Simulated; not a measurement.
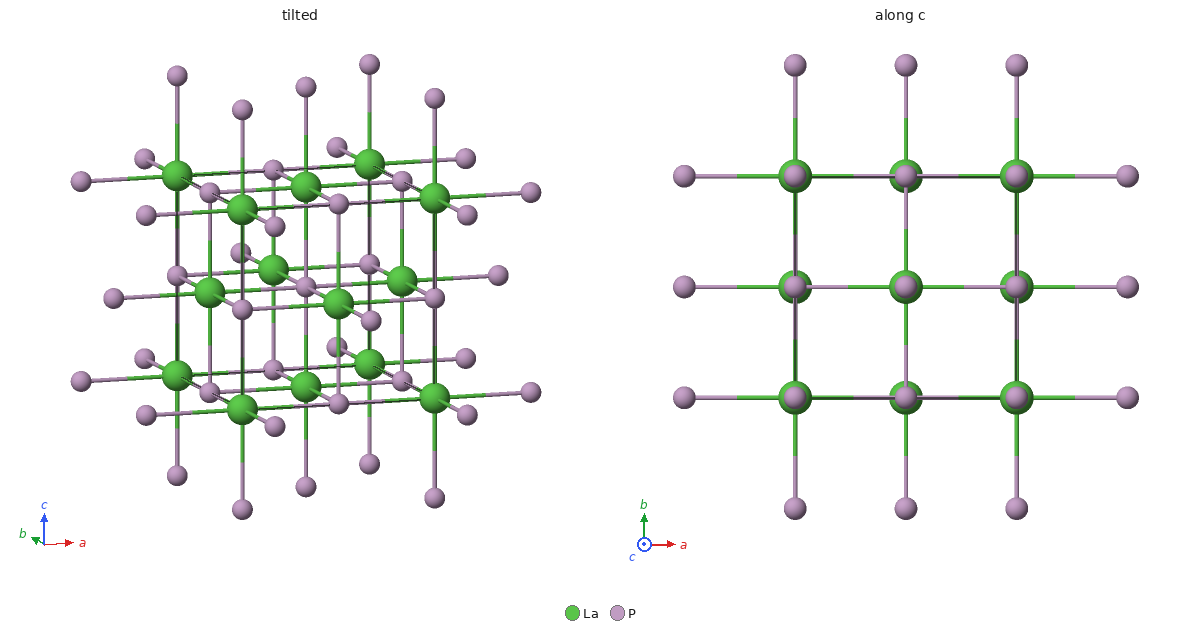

This ball-and-stick model is shown slightly off an axis and along the c axis. One conventional unit cell is framed, with atoms on its boundary repeated. Some atoms of the next cells are drawn as well.

LaP, space group Fm-3m (No. 225), a = 6.44 Å, b = 6.44 Å, c = 6.44 Å, α = 90.00°, β = 90.00°, γ = 90.00°.

Calculation details: DFT, HSE06, plane waves, PAW; wavefunction cutoff 420 eV, k-points about 0.28 Å⁻¹ apart, no spin polarisation.

### What does the calculation say: metal or gapped?

A semiconductor at this level, with a gap of 0.53 eV, indirect; the smallest direct gap is 1.00 eV.

### What is the pressure at this volume?

The computed pressure is -9.9 GPa (stretched: it would shrink).

The initial geometry was a structure type filled with these elements by a generator (whether the compound takes this form wasn't checked). The cell was then strained or its atoms displaced on purpose. An electronic-structure calculation with the program was run on it.

At this level of theory the cell isn't at rest (stretched, at -10 GPa), so its distances can differ from those at equilibrium, the more so the softer the solid.

Cost: the HSE06 single point behind this (2 atoms in its input) took 43 s on 4 threads (processor not recorded). The program was a development build.
